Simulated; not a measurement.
# linear As chain under tension and compression

Aim: how do moment and conductance of the linear As chain follow its length?

Main program and level: unnamed code; DFT PBE, plane waves, PAW; relaxation of a chain's period, in the first sound run; inputs show where later runs differ.

## (1) Set-up

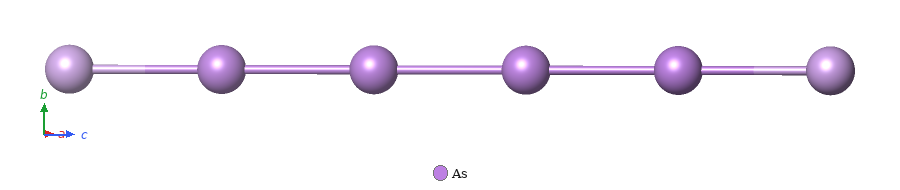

The cell as given, from the side, with the c axis across the page (arsenic purple). 1×1×3 cells are drawn. Some periodic images of atoms are drawn too.

The cell holds 1 atom: 1 As. Cell: a = 7.500 Å, b = 7.500 Å, c = 2.213 Å, α = 90.0°, β = 90.0°, γ = 90.0°. Vacuum lies along a and b. The structure's axis is c.

## (2) Relaxation of atoms and period

Band widths follow the bond lengths, so the chain is relaxed first. The atoms and the third cell vector are free; the box across stays fixed as vacuum. Moments are seeded so that a magnetic state can form if it lies lower. A Fermi-Dirac smearing is set since the result may be a metal. The pressure printed is a third of the stress's trace over the whole box, vacuum included; only the stress along the axis is relaxed.

The input, input.yaml:

```yaml
crystal:
  lattice:
    - [7.5, 0.0, 0.0]
    - [0.0, 7.5, 0.0]
    - [0.0, 0.0, 2.2134]
  atoms:
    - { symbol: As, position: [0.5, 0.5, 0.0], spin: 0.3 }
magnetization:
  spin_polarized: true
kpoints:
  mp_grid: { grid: [1, 1, 37] }
scf:
  occupations: { method: fermi_dirac, width: 0.05 }
hamiltonian:
  xc: pbe
relax:
  cell: { fix: [a, b, alpha, beta, gamma] }
  max_steps: 60
```

Command:

```sh
dft run input.yaml --threads 4 --pin off --max-ram 8192MiB --backend cpu --events-out ev --progress --plain --runs-dir out
```

Numbers of over 12 decimals in the logs are rounded to 6 here.

Log:

```text
Engine: dft, x86_64-unknown-linux-gnu
Pseudopotentials: kind: paw
Pseudopotential: As, paw, valence charge 15, recommended cutoff 420 eV (normal), As.paw
Functional definition: PBE
  parameter kappa = 0.804
  parameter beta = 0.066725
  exchange = pbe_x(kappa = kappa, mu = beta*pi^2/3)
  correlation = pbe_c(beta = beta)
Crystal: 1 atoms, lattice volume = 124.504 Å³
Basis set: ecut = 420 eV, 2463 PW (Γ), exchange–correlation on 108×108×30 points (8 copies of the dense FFT grid, shifted against one another)
Bands: 12, of which v1, the nominal top of the filled ones, is band 8 counted from 1 (7 counted from 0)
Symmetry: 16 space group operations
Space group: P4/mmm (ITA 123), of the structure as read, at distance tolerance 5.0e-5 Å
Magnetic group: BNS 123.339 (UNI 999), of the structure as read, at distance tolerance 5.0e-5 Å
k-points: 19 of 37
Non-local potential: As, projectors of the file, l = 0: 2, l = 1: 2, l = 2: 3, l = 3: 1
PAW form: soft (Blöchl's): semilocal exchange-correlation on the pseudo side does not see the compensation charge
PAW one-centre angular grid: As, 590 points (default); XC on 64 Gauss nodes
Initial density: superposition of atomic densities (neutral atoms: chi_scale 0, normalization atom)
Starting moments: Σ|m| = 0.3 μB on 1 of 1 site
Initial wavefunctions: pseudopotential atomic-orbital guess
Functional: x = pbe(κ = 0.804, μ = 0.219515), c = pbe(β = 0.066725)
iter 1 solved again at ethr=7.43e-4 eV; its pass at ethr=3.10e-3 eV (dr2=1.11e-1 eV) is discarded
SCF iter   1: F=—  HF=-4854.969137 eV  |F-HF|=—  |Δ(HF+E_count)|=         —  Δρ=1.06e-2 (↑1.06e-2 ↓1.04e-2)  dr2=1.14e-1  dr2_m=1.11e-1  M=0.046 μB ∫|m|=0.046 μB  β_m=0.30  ethr=7.43e-4  ⟨swp⟩=1.0  Hψ=3524  notcnv=0
preconditioner: auto → LDOS  [metal: Δε(μ)=0.100 eV  Ē_g=10.072 eV  σ=0.050 eV  W_gap=0.43  n_scr=20 (ndim 8)  ℏωp=6.8 eV  f_vac=0.683  D(μ)=0.82/eV (n_scr^D=4)]
spin=Collinear: LDOS preconditioning applied to the charge; magnetization (m = ρ↑ − ρ↓) channel mixes plain (no charge-response kernel on spin).
SCF iter   2: F=—  HF=-4854.951685 eV  |F-HF|=—  |Δ(HF+E_count)|=   1.75e-2  Δρ=7.44e-3 (↑7.44e-3 ↓7.27e-3)  dr2=5.41e-2  dr2_m=5.49e-2  M=0.039 μB ∫|m|=0.039 μB  β_m=0.30  ethr=7.43e-4  ⟨swp⟩=2.0  Hψ=590  notcnv=0
SCF iter   3: F=—  HF=-4854.935383 eV  |F-HF|=—  |Δ(HF+E_count)|=   1.63e-2  Δρ=4.94e-3 (↑4.94e-3 ↓4.93e-3)  dr2=2.12e-3  dr2_m=2.72e-2  M=0.033 μB ∫|m|=0.033 μB  β_m=0.30  ethr=3.61e-4  ⟨swp⟩=2.7  Hψ=766  notcnv=0
SCF iter   4: F=—  HF=-4854.938157 eV  |F-HF|=—  |Δ(HF+E_count)|=   2.77e-3  Δρ=3.50e-3 (↑3.42e-3 ↓3.50e-3)  dr2=9.09e-4  dr2_m=1.35e-2  M=0.028 μB ∫|m|=0.028 μB  β_m=0.30  ethr=1.41e-5  ⟨swp⟩=2.4  Hψ=714  notcnv=0
SCF iter   5: F=—  HF=-4854.939345 eV  |F-HF|=—  |Δ(HF+E_count)|=   1.19e-3  Δρ=2.48e-3 (↑2.38e-3 ↓2.48e-3)  dr2=3.63e-5  dr2_m=6.72e-3  M=0.024 μB ∫|m|=0.024 μB  β_m=0.30  ethr=6.06e-6  ⟨swp⟩=2.1  Hψ=694  notcnv=0
SCF iter   6: F=—  HF=-4854.939867 eV  |F-HF|=—  |Δ(HF+E_count)|=   5.22e-4  Δρ=1.71e-3 (↑1.71e-3 ↓1.71e-3)  dr2=3.70e-6  dr2_m=3.35e-3  M=0.020 μB ∫|m|=0.020 μB  β_m=0.30  ethr=2.42e-7  ⟨swp⟩=2.0  Hψ=744  notcnv=0
SCF iter   7: F=—  HF=-4854.940149 eV  |F-HF|=—  |Δ(HF+E_count)|=   2.82e-4  Δρ=1.21e-3 (↑1.21e-3 ↓1.21e-3)  dr2=5.31e-7  dr2_m=1.67e-3  M=0.017 μB ∫|m|=0.017 μB  β_m=0.30  ethr=2.47e-8  ⟨swp⟩=2.5  Hψ=749  notcnv=0
Mixer restart at iter 7: flushing history
spin-set hold released at iteration 7 (site moments contracting): the magnetisation degrees of freedom join the quasi-Newton model from the next iteration; the mixer history was flushed
SCF iter   8: F=—  HF=-4854.940299 eV  |F-HF|=—  |Δ(HF+E_count)|=   1.51e-4  Δρ=8.59e-4 (↑8.59e-4 ↓8.57e-4)  dr2=3.33e-7  dr2_m=8.40e-4  M=0.014 μB ∫|m|=0.015 μB  β_m=0.65  ethr=3.54e-9  ⟨swp⟩=2.0  Hψ=651  notcnv=0
SCF iter   9: F=—  HF=-4854.940499 eV  |F-HF|=—  |Δ(HF+E_count)|=   2.00e-4  Δρ=6.27e-5 (↑5.97e-5 ↓6.27e-5)  dr2=2.42e-8  dr2_m=4.26e-6  M=0.006 μB ∫|m|=0.006 μB  β_m=0.82  ethr=2.22e-9  ⟨swp⟩=3.0  Hψ=860  notcnv=0
SCF iter  10: F=—  HF=-4854.940520 eV  |F-HF|=—  |Δ(HF+E_count)|=   2.13e-5  Δρ=3.47e-5 (↑3.44e-5 ↓3.47e-5)  dr2=1.78e-8  dr2_m=1.36e-6  M=0.003 μB ∫|m|=0.003 μB  β_m=0.91  ethr=1.62e-10  ⟨swp⟩=5.0  Hψ=1552  notcnv=0
SCF iter  11: F=—  HF=-4854.940526 eV  |F-HF|=—  |Δ(HF+E_count)|=   5.23e-6  Δρ=9.39e-6 (↑8.78e-6 ↓9.39e-6)  dr2=5.29e-8  dr2_m=8.06e-8  M=0.001 μB ∫|m|=0.001 μB  β_m=0.77  ethr=1.19e-10  ⟨swp⟩=5.0  Hψ=1551  notcnv=0
SCF iter  12: F=—  HF=-4854.940526 eV  |F-HF|=—  |Δ(HF+E_count)|=   9.73e-8  Δρ=2.12e-6 (↑2.12e-6 ↓2.07e-6)  dr2=1.30e-10  dr2_m=4.97e-9  M=0.000 μB ∫|m|=0.000 μB  β_m=0.88  ethr=1.19e-10  ⟨swp⟩=4.2  Hψ=1379  notcnv=0
SCF iter  13: F=-4854.940526 eV  HF=-4854.940526 eV  |F-HF|=2.09e-11  |Δ(HF+E_count)|=   2.17e-8  Δρ=1.11e-7 (↑1.11e-7 ↓8.56e-8)  dr2=1.86e-11  dr2_m=8.22e-12  M=0.000 μB ∫|m|=0.000 μB  ethr=1.00e-12  ⟨swp⟩=3.8  Hψ=1232  notcnv=0
WARN: the starting moments were not kept: the SCF closed with an absolute magnetisation of 6.2e-6 μB, where they sum to 0.3 μB in size (1 site). That is at most 0.1 of that sum. Measured as dr2_m measures the in/out step, that magnetisation stands 5.0e-12 eV from none, at or under the dr2_threshold of 1.0e-7 eV: it is no larger than a step whose dr2_m would equal this threshold. The system may hold no moment; this SC [...]
SCF 1 converged in 13 iterations: F = -4854.940526 eV  dr2 = 1.86e-11
  greatest PAW one-centre occupation: 0.999 electrons in one spin orbital (limit 2), on the As atom at site 0 (counted from 0), in its partial waves of l = 2
relax step   1: F+E_penalty+E_count = -4854.94052579 eV  Δ(F+E_penalty+E_count) = +0.000e0 eV  max|allowed force component| = 0.000e0 eV/Å  Δτ_max = 0.0000 Å  P = +1.864 GPa  Ω = 124.504 Å³  fix = [a, b, alpha, beta, gamma]  reactions: a +0.123, b +0.123 GPa  (13 SCF iters, dr2 threshold 1.00e-7 eV, accepted)
Crystal: 1 atoms, lattice volume = 129.281 Å³
Basis set: ecut = 420 eV, 2527 PW (Γ), exchange–correlation on 108×108×30 points (8 copies of the dense FFT grid, shifted against one another)
Initial density: handed on by an earlier stage of this run
Starting moments: Σ|m| = 0.3 μB on 1 of 1 site; this step starts from the density that it was given
Initial wavefunctions: those handed on with the density
iter 1 solved again at ethr=5.95e-5 eV; its pass at ethr=3.10e-3 eV (dr2=8.92e-3 eV) is discarded
[...]
iter 7 did not close the SCF: its close was put off for a magnetic moment that had not settled (scf_convergence_deferred on its scf_iter line)
SCF iter   7: F=-4855.031716 eV  HF=-4855.031716 eV  |F-HF|=3.09e-11  |Δ(HF+E_count)|=  5.23e-10  Δρ=1.19e-7 (↑1.15e-7 ↓1.19e-7)  dr2=1.54e-12  dr2_m=1.59e-11  M=-0.000 μB ∫|m|=0.000 μB  β_m=0.96  ethr=1.00e-12  ⟨swp⟩=1.0  Hψ=1239  notcnv=0
SCF iter   8: F=-4855.031716 eV  HF=-4855.031716 eV  |F-HF|=0.00e0  |Δ(HF+E_count)|=  6.55e-11  Δρ=8.99e-9 (↑8.99e-9 ↓6.39e-9)  dr2=3.42e-14  dr2_m=6.32e-14  M=-0.000 μB ∫|m|=0.000 μB  ethr=1.00e-12  ⟨swp⟩=1.0  Hψ=1116  notcnv=0
the starting moments were not kept: the SCF closed with an absolute magnetisation of 6.7e-7 μB, where they sum to 0.3 μB in size (1 site). That is at most 0.1 of that sum. Measured as dr2_m measures the in/out step, that magnetisation stands 6.4e-14 eV from none, at or under the dr2_threshold of 1.0e-7 eV: it is no larger than a step whose dr2_m would equal this threshold.
SCF 3 converged in 8 iterations: F = -4855.031716 eV  dr2 = 3.42e-14
relax step   3: F+E_penalty+E_count = -4855.03171625 eV  Δ(F+E_penalty+E_count) = -3.221e-3 eV  max|allowed force component| = 0.000e0 eV/Å  Δτ_max = 0.0000 Å  P = +0.187 GPa  Ω = 130.197 Å³  energy of the carried Pulay correction = -1.198e-4 eV  fix = [a, b, alpha, beta, gamma]  reactions: a +0.127, b +0.127 GPa  (8 SCF iters, dr2 threshold 1.00e-7 eV, accepted)
[...]
relax step   4: F+E_penalty+E_count = -4855.03232557 eV  Δ(F+E_penalty+E_count) = -6.093e-4 eV  max|allowed force component| = 0.000e0 eV/Å  Δτ_max = 0.0000 Å  P = +0.114 GPa  Ω = 130.710 Å³  energy of the carried Pulay correction = -1.303e-4 eV  fix = [a, b, alpha, beta, gamma]  reactions: a +0.127, b +0.127 GPa  (7 SCF iters, dr2 threshold 1.00e-7 eV, accepted)
[...]
relax step   5: F+E_penalty+E_count = -4855.03238193 eV  Δ(F+E_penalty+E_count) = -5.636e-5 eV  max|allowed force component| = 0.000e0 eV/Å  Δτ_max = 0.0000 Å  P = +0.090 GPa  Ω = 130.897 Å³  energy of the carried Pulay correction = -1.341e-4 eV  fix = [a, b, alpha, beta, gamma]  reactions: a +0.127, b +0.127 GPa  (7 SCF iters, dr2 threshold 1.88e-8 eV, accepted)
Basis set: ecut = 420 eV, 2527 PW (Γ), exchange–correlation on 108×108×32 points (8 copies of the dense FFT grid, shifted against one another)
Initial wavefunctions: pseudopotential atomic-orbital guess (no wavefunctions were taken with the density)
iter 1 solved again at ethr=4.60e-7 eV; its pass at ethr=3.10e-3 eV (dr2=6.90e-5 eV) is discarded
SCF iter   1: F=—  HF=-4855.032550 eV  |F-HF|=—  |Δ(HF+E_count)|=         —  Δρ=1.33e-5 (↑1.33e-5 ↓1.33e-5)  dr2=9.17e-8  dr2_m=8.53e-13  M=-0.000 μB ∫|m|=0.000 μB  β_m=0.30  ethr=4.60e-7  ⟨swp⟩=2.8  Hψ=3872  notcnv=0
eigensolver tolerance schedule: the retry pair's looser diagonalisation over-reported the residual by 751.73 of it (diagonalisation noise at 0.13 of the residual, at the tolerance the schedule requests for it); recorded, not acted on — ethr = c·dr2/N_el stays at c = 1.0e-1
preconditioner: auto → Resta (q_TF=auto, 1.901 Å⁻¹)  ε∞=1.4  [insulator: Δε(μ)=0.390 eV  Ē_g=10.931 eV  σ=0.050 eV  W_gap=0.74  n_scr=20 (ndim 8)  ℏωp=7.3 eV  f_vac=0.697  D(μ)=1.22/eV (n_scr^D=8)  ε∞_Penn≈1.4  vacuum switching on, ρ_ref=8.7e-3 e/Å³]
spin=Collinear: Resta preconditioning applied to the charge; magnetization (m = ρ↑ − ρ↓) channel mixes plain (no charge-response kernel on spin).
SCF iter   2: F=—  HF=-4855.032567 eV  |F-HF|=—  |Δ(HF+E_count)|=   1.71e-5  Δρ=9.59e-6 (↑9.58e-6 ↓9.59e-6)  dr2=5.92e-8  dr2_m=6.03e-13  M=-0.000 μB ∫|m|=0.000 μB  β_m=0.49  ethr=6.11e-10  ⟨swp⟩=2.3  Hψ=764  notcnv=0
SCF iter   3: F=—  HF=-4855.032581 eV  |F-HF|=—  |Δ(HF+E_count)|=   1.41e-5  Δρ=2.74e-6 (↑2.73e-6 ↓2.74e-6)  dr2=6.31e-9  dr2_m=2.40e-13  M=-0.000 μB ∫|m|=0.000 μB  β_m=0.54  ethr=3.94e-10  ⟨swp⟩=2.0  Hψ=746  notcnv=0
SCF iter   4: F=—  HF=-4855.032582 eV  |F-HF|=—  |Δ(HF+E_count)|=   4.64e-7  Δρ=5.69e-7 (↑5.64e-7 ↓5.69e-7)  dr2=4.28e-10  dr2_m=1.00e-13  M=-0.000 μB ∫|m|=0.000 μB  β_m=0.65  ethr=4.20e-11  ⟨swp⟩=2.0  Hψ=560  notcnv=0
SCF iter   5: F=-4855.032582 eV  HF=-4855.032582 eV  |F-HF|=1.09e-10  |Δ(HF+E_count)|=   4.98e-7  Δρ=4.28e-8 (↑3.95e-8 ↓4.28e-8)  dr2=3.98e-12  dr2_m=3.28e-14  M=-0.000 μB ∫|m|=0.000 μB  ethr=1.00e-12  ⟨swp⟩=4.2  Hψ=2022  notcnv=0
the starting moments were not kept: the SCF closed with an absolute magnetisation of 5.3e-7 μB, where they sum to 0.3 μB in size (1 site). That is at most 0.1 of that sum. Measured as dr2_m measures the in/out step, that magnetisation stands 4.0e-14 eV from none, at or under the dr2_threshold of 1.0e-11 eV: it is no larger than a step whose dr2_m would equal this threshold.
SCF 6 converged in 5 iterations: F = -4855.032582 eV  dr2 = 3.98e-12
relax step   6: F+E_penalty+E_count = -4855.03258230 eV  Δ(F+E_penalty+E_count) = -2.004e-4 eV  max|allowed force component| = 0.000e0 eV/Å  Δτ_max = 0.0000 Å  P = +0.093 GPa  Ω = 130.897 Å³  fix = [a, b, alpha, beta, gamma]  reactions: a +0.128, b +0.128 GPa  stress off target by 2.24e-2 GPa on what of the cell is left free  SCF on the basis re-selected at this cell (its energy is not comparable with the rows above)  (5 SCF iters)
basis re-selected at this cell: Δ(F+E_penalty+E_count) = -2.004e-4 eV, ΔP = +0.002 GPa vs the last step (what re-selecting the basis moved, of the pressure what is left beyond the Pulay correction that the steps carried, after the strain that the cell walked since its last selection, with what the two solves' SCF thresholds leave and, on support functions, any second-order correction that the steps lacked; it is no measure of the basis error at this ecutwfc). The dense FFT grid was sized anew with the basis: this SCF ran on 54×54×16 points, the steps before it on 54×54×15, so part of this shift can come from that change (see relax.cell in the input reference). [rest of the remark cut]
SCF converged after 5 iterations
Magnetization: -0.0000 μB (7.5000 up, 7.5000 down)
Absolute magnetization: 0.0000 μB (∫|ρ↑−ρ↓|, with the PAW one-centre terms)
Spin contamination: 0.0000 ħ² per cell (⟨S²⟩ above its minimum at these occupations)
Per-site moments (μB) at R_I (Å): [(-2.2393705210780223e-7, 0.959913)]
Free energy (F): -4855.032582 eV
Harris-Foulkes:  -4855.032582 eV  (|F-HF|=1.09e-10)
Internal energy: -4855.023358 eV  (E = F + TS)
E sigma→0 (E₀):  -4855.027970 eV
Entropy (-TS):   -0.009224 eV (-9.224 meV/atom)
Fermi energy:    -2.631539 eV
--- Per-component energies (eV) ---
  E_band       = -421.612843
  E_kinetic    = 101.106998
  E_local      = -4024.838926  (includes V_loc(G=0)·N_el)
  E_nonlocal   = -670.856736
  E_hartree    = 2008.464389
  E_xc         = -77.806159
  E_vxc        = -77.182128  (∫ρ·V_xc dr)
  E_paw        = -1834.435654  (= ΣΔE_a)
  E_vpaw       = 233.229109  (= ΣTr[D̂ρ^β])
  E_aug_tail   = 0.000009  (compensation charges beyond the density's cutoff)
  E_ewald      = -356.657278
  E_smearing   = -0.009224  (= −TS)
  E_closure    = 0.000000  (closes the sum)
  Σ components = -4855.032582   (vs F -4855.032582, Δ=0.00e0)
--- Forces (eV/Å), atoms counted from 1 ---
  atom   1  As     0.00000000    -0.00000000     0.00000000
  max |Σ_I F_I| component: 1.42e-29 eV/Å
--- Stress (GPa, compression-positive) ---
        0.127698       0.000000       0.000000
        0.000000       0.127698       0.000000
        0.000000       0.000000       0.022364
  P = ⅓ Tr σ = 0.0926 GPa (0.926 kbar)
--- Relaxed structure (5 steps of the walk, 5 accepted, 1 SCFs on fresh bases) ---
  F+E_penalty+E_count = -4855.03258230 eV   max|allowed force component| = 0.000e0 eV/Å   (the final SCF, on the basis selected at the relaxed cell)
  cell:  # Å, volume = 130.8972 Å³
    - [7.5, 0.0, 0.0]
    - [0.0, 7.5, 0.0]
    - [0.0, 0.0, 2.327062]
  atoms:
    - { symbol: As, position: [0.5, 0.5, 0.0] }
```

The job ended after 27 s (4 threads of AMD EPYC 7R43, shared host; peak memory 0.43 GiB; 48 s of CPU time).

Step by step:

```
step  energy less that of the first step (eV)  largest force component (eV/Å)  pressure (GPa)  volume (Å³)
   1                                   0.0000                          0.0000            1.86       124.50
   2                                  -0.0880                          0.0000            0.37       129.28
   3                                  -0.0912                          0.0000            0.19       130.20
   4                                  -0.0918                          0.0000            0.11       130.71
   5                                  -0.0919                          0.0000            0.09       130.90
  6*                                  -0.0921                          0.0000            0.09       130.90
```

Relaxation steps marked * repeat the geometry before them on a plane-wave basis chosen anew for their cell, so energy and pressure can jump there.

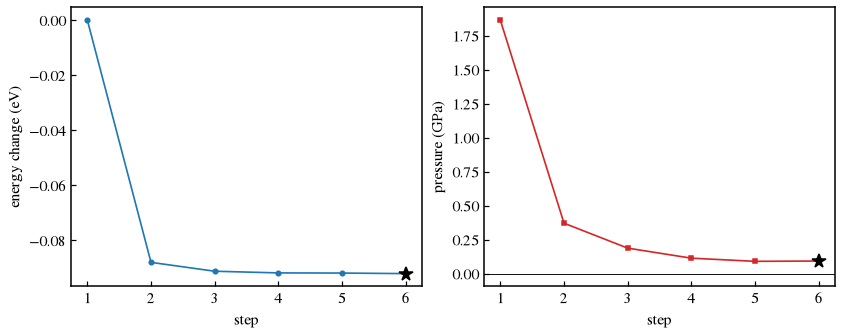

Energy and pressure along the relaxation. Stars mark steps on a basis chosen anew.

```csv
cell as run,before,after,change
c (Å),2.213,2.327,+5.1 %
```

The relaxed structure:

```xyz
1
Lattice="7.5000 0.0000 0.0000 0.0000 7.5000 0.0000 0.0000 0.0000 2.3271" Properties=species:S:1:pos:R:3
As    3.7500    3.7500    0.0000
```

This step gave:

```
energy at zero smearing    : -4855.0280 eV
cell length along the wire : 2.327 Å
```

The cell's length comes to 2.327 Å with no moment.

[end of part 1 of 3]

[Logs are printed without paths, hosts, clocks, repeated set-up lines and the standing remarks that a program may print on its own settings, such as how far it seeks lower states.]

[Hosts, paths, dates, database ids (printed as entryN), source tags and the programs' standing remarks are cut or masked in the printed files.]
